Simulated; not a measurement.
**Ru: band-structure calculation**

- system: Ru (Fm-3m, 1 atom in the cell)
- method: DFT with PBEsol, PAW plane waves, no spin polarisation

The structure is a generated one, with these elements put on the sites of a known structure type; it need not be a known phase. Figures and captions count atoms from 1; the log counts them from 0 in places.

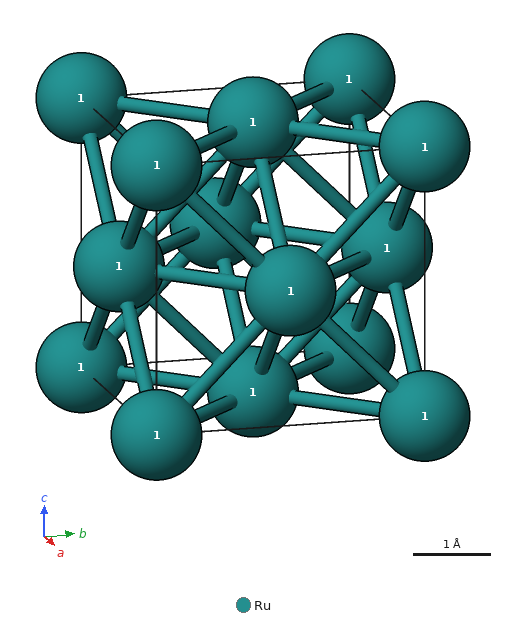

Figure 1. The input geometry (ball-and-stick view of the cell 4 times as large as that of the calculation, set on its symmetry axes, seen slightly off an axis; atoms are numbered from 1 in the order of the input). Near neighbours in the crystal (not all of them lie inside the picture): Ru has 12 Ru at 2.57 Å.

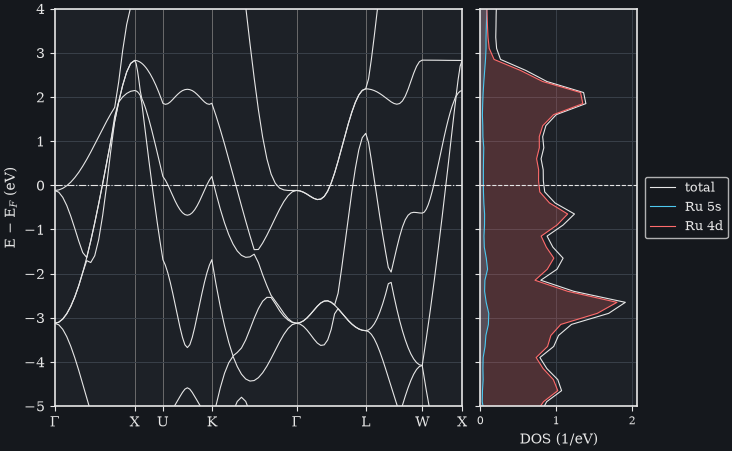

Figure 2. Band structure along Γ–X–U–K–Γ–L–W–X and density of states (projected on Löwdin-orthogonalised atomic shells), with energies from the Fermi level. Bands cross the Fermi level: a metal at this level of theory.

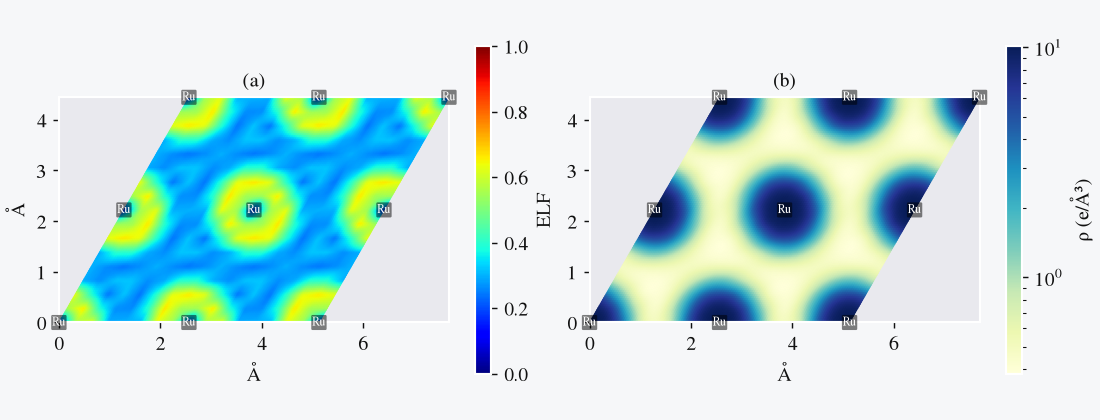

Figure 3. (a) electron localisation function; (b) valence pseudo-density on the plane of lattice vectors 2 and 3 of the input at fractional height 0.000 along vector 1, 2 × 2 cells, interpolated from points about 0.3 Å apart. The plane passes within 0.2 Å of Ru sites. The density in this plane falls to 0.4 e/Å³ at its lowest. The fields are smooth PAW fields, not the true ones close to the nuclei.

These pictures come from the run below.

### Input
```yaml
crystal:
  lattice:
    - [0.0, 1.81433, 1.81433]
    - [1.81433, 0.0, 1.81433]
    - [1.81433, 1.81433, 0.0]
  atoms:
    - { symbol: Ru, position: [0.0, 0.0, 0.0] }
  symmetry: { tolerance: 0.0003 }
kpoints:
  mp_grid: { grid: [12, 12, 12], shift: [0, 0, 0] }
  band_path:
    path:
      - [0.0, 0.0, 0.0]
      - [0.5, 0.0, 0.5]
      - [0.625, 0.25, 0.625]
      - [0.375, 0.375, 0.75]
      - [0.0, 0.0, 0.0]
      - [0.5, 0.5, 0.5]
      - [0.5, 0.25, 0.75]
      - [0.5, 0.0, 0.5]
    npoints: 20
magnetization:
  spin_polarized: false
scf:
  occupations: { method: gaussian, width: 0.01 }
  lower_state_search: "off"
  max_iter: 200
hamiltonian:
  pseudopotentials: { kind: paw }
  xc: pbesol
basis:
  ecutwfc: 420
  fft_grid_basis: typed
output:
  forces: true
  stress: true
  eigenvalues: true
  bader: true
  populations: true
  elf: true
  write_potential: true
  volumetric_format: npy
  dos:
    e_range: [-12, 8]
    de: 0.05
    projected: { site_lists: { Ru: [Ru] } }
checkpoint:
  read: saved_state
```

Command:
```bash
dft run input.yaml --threads 1 --pin off --max-ram 2560MiB --backend cpu --events-out ev --progress --plain --runs-dir out
```

### Log
```
Warning: checkpoint.read: basis.xc_grid differs: saved 1, current 2 (points along each axis for each point of the dense box; where the key is left out runs that use forces, runs that use the stress, dielectric runs by a finite field, finite-displacement phonons, runs of phonons.displacement_patterns under a GGA or a meta-GGA, phonons by method: dfpt, dielectric runs by the response, runs on support functions, runs on PAW files under a meta-GGA or a hybrid on one, runs at kind: all_electron or under a hybrid on a GGA, runs under a text's formulas of a gradient, and runs on PAW files that evaluate rPW86 or Becke's exchange or LYP's correlation can take a finer level, which can go by the root key accuracy; a number is taken as typed: the saved number, typed, holds this deck to the state's level, where the deck is accepted there); the SCF iterates at this deck's level from the saved density; a trajectory continued from that state goes on on another energy surface; basis.xc_grid: 1, typed and accepted, keeps it on the saved one
Engine: dft, aarch64-unknown-linux-gnu
Pseudopotentials: kind: paw
Pseudopotential: Ru, paw, valence charge 16, recommended cutoff 420 eV (normal), Ru.paw
Functional definition: PBEsol
  exchange = pbesol_x
  correlation = pbesol_c
Crystal: 1 atoms, lattice volume = 11.945 Å³
Basis set: ecut = 420 eV, 259 PW (Γ), exchange–correlation on 36×36×36 points (8 copies of the dense FFT grid, shifted against one another)
Bands: 12, of which v1, the nominal top of the filled ones, is band 8 counted from 1 (7 counted from 0)
Symmetry: 48 space group operations
Space group: Fm-3m (ITA 225), of the structure as read, at distance tolerance 6.9e-4 Å
k-points: 72 of 1728
Non-local potential: Ru, projectors of the file, l = 0: 3, l = 1: 2, l = 2: 2, l = 3: 1
PAW form: soft (Blöchl's): semilocal exchange-correlation on the pseudo side does not see the compensation charge
PAW frozen core: Ru, regenerated for the run's functional, and the local potential with it (the file was generated under x = pbe(κ = 0.804, μ = 0.2195149727645171), c = pbe(β = 0.06672455060314922))
PAW one-centre angular grid: Ru, 590 points (default); XC on 64 Gauss nodes
Initial density: read from a saved state, or passed on in memory by an earlier SCF of this step, an earlier step, the calling program or the single point that the run made first
Initial wavefunctions: pseudopotential atomic-orbital guess
Functional: x = pbesol(κ = 0.804, μ = 0.12345679012345678), c = pbesol(β = 0.046)
iter 1 solved again at ethr=1.03e-6 eV; its pass at ethr=3.10e-3 eV (dr2=1.64e-4 eV) is discarded
SCF iter   1: F=—  HF=-5816.196114 eV  |F-HF|=—  |Δ(HF+E_count)|=         —  Δρ=3.15e-3  dr2=1.79e-4  ethr=1.03e-6  ⟨swp⟩=2.2  Hψ=6988  notcnv=0
preconditioner: auto → none  [insulator: Δε(μ)=0.017 eV  Ē_g=12.994 eV  σ=0.010 eV  W_gap=0.60  n_scr=0 (ndim 8)  ℏωp=30.4 eV  f_vac=0.000  D(μ)=1.91/eV (n_scr^D=26)  ε∞_Penn≈6.5]
SCF iter   2: F=—  HF=-5816.196235 eV  |F-HF|=—  |Δ(HF+E_count)|=   1.21e-4  Δρ=1.55e-3  dr2=3.95e-5  ethr=1.03e-6  ⟨swp⟩=1.0  Hψ=864  notcnv=0
SCF iter   3: F=—  HF=-5816.196278 eV  |F-HF|=—  |Δ(HF+E_count)|=   4.24e-5  Δρ=2.02e-4  dr2=3.56e-6  ethr=2.47e-7  ⟨swp⟩=2.0  Hψ=1441  notcnv=0
SCF iter   4: F=-5816.196276 eV  HF=-5816.196276 eV  |F-HF|=4.44e-9  |Δ(HF+E_count)|=   1.11e-6  Δρ=2.38e-5  dr2=2.18e-8  ethr=6.25e-10  ⟨swp⟩=6.0  Hψ=5050  notcnv=0
SCF 1 converged in 4 iterations: F = -5816.196276 eV  dr2 = 2.18e-8
  greatest PAW one-centre occupation: 0.999 electrons in one spin orbital (limit 2), on the Ru atom at site 0 (counted from 0), in its partial waves of l = 0
NSCF: frozen V_eff on 141 k-points
SCF converged after 4 iterations
Free energy (F): -5816.196276 eV
Harris-Foulkes:  -5816.196276 eV  (|F-HF|=4.44e-9)
Internal energy: -5816.196181 eV  (E = F + TS)
E sigma→0 (E₀):  -5816.196229 eV
Entropy (-TS):   -0.000095 eV (-0.095 meV/atom)
Fermi energy:    27.182106 eV
--- Per-component energies (eV) ---
  E_band       = 1.504337
  E_kinetic    = 520.505602
  E_local      = -1124.216399  (includes V_loc(G=0)·N_el)
  E_nonlocal   = 345.643910
  E_hartree    = 362.211932
  E_xc         = -191.782532
  E_vxc        = -241.753984  (∫ρ·V_xc dr)
  E_paw        = -3399.960454  (= ΣΔE_a)
  E_vpaw       = -223.102885  (= ΣTr[D̂ρ^β])
  E_aug_tail   = -0.000191  (compensation charges beyond the density's cutoff)
  E_ewald      = -2328.851344
  E_core_change = 0.253296  (= ΣΔE_core)
  E_smearing   = -0.000095  (= −TS)
  E_closure    = 0.000000  (closes the sum)
  Σ components = -5816.196276   (vs F -5816.196276, Δ=0.00e0)
--- Forces (eV/Å), atoms counted from 1 ---
  atom   1  Ru    -0.00000000     0.00000000     0.00000000
  max |Σ_I F_I| component: 9.04e-32 eV/Å
--- Stress (GPa, compression-positive) ---
       50.459140      -0.000000       0.000000
       -0.000000      50.459140       0.000000
        0.000000      -0.000000      50.459140
  P = ⅓ Tr σ = 50.4591 GPa (504.591 kbar)
--- Band table (eV; the first three rows and the last of 72) ---
  k-point 0: bands = ["-46.0562", "-15.1515", "-15.1515", "-15.1515", "18.5026", "24.0580", "24.0580", "24.0580", "27.0651", "27.0651", "41.7930", "48.0664"]
  k-point 1: bands = ["-46.0359", "-15.2674", "-15.1661", "-15.1661", "18.8374", "23.8746", "24.2032", "24.2032", "26.9653", "26.9653", "42.3848", "46.8314"]
  k-point 2: bands = ["-45.9801", "-15.5788", "-15.2058", "-15.2058", "19.6844", "23.5684", "24.4947", "24.4947", "26.8605", "26.8605", "43.6547", "44.9299"]
  k-point 71: bands = ["-45.6436", "-16.2202", "-16.2202", "-15.7634", "21.2710", "23.1018", "23.1018", "26.5520", "30.0160", "38.9849", "38.9849", "40.6820"]
--- Löwdin populations: 1 site ---
  site symbol       q [e]
     0     Ru     15.9086
  spilling = 0.005714 (of n_electrons = 16.000000)
--- Bader charges: 1 site ---
  site symbol  charge [e]  shift [e]
     0     Ru      0.0000     0.0000
  estimated error of the sums over rays = 6.7e-7 e
```

### Summary

- outcome: converged
- space group (tolerance 0.01 Å): Fm-3m (225)
- electrons treated: 16
- free energy: −5816.1963 eV
- Fermi energy: 27.182 eV
- pressure: 50.46 GPa
- electronic character: metal
- largest force (length of the vector): under 0.001 eV/Å
- hardware: 1 thread of an Arm (aarch64) CPU, shared host
- wall time: 4.3 s
- peak memory: 0.26 GiB

The cell is under a pressure of 50 GPa at this level, so it is not at its equilibrium volume.
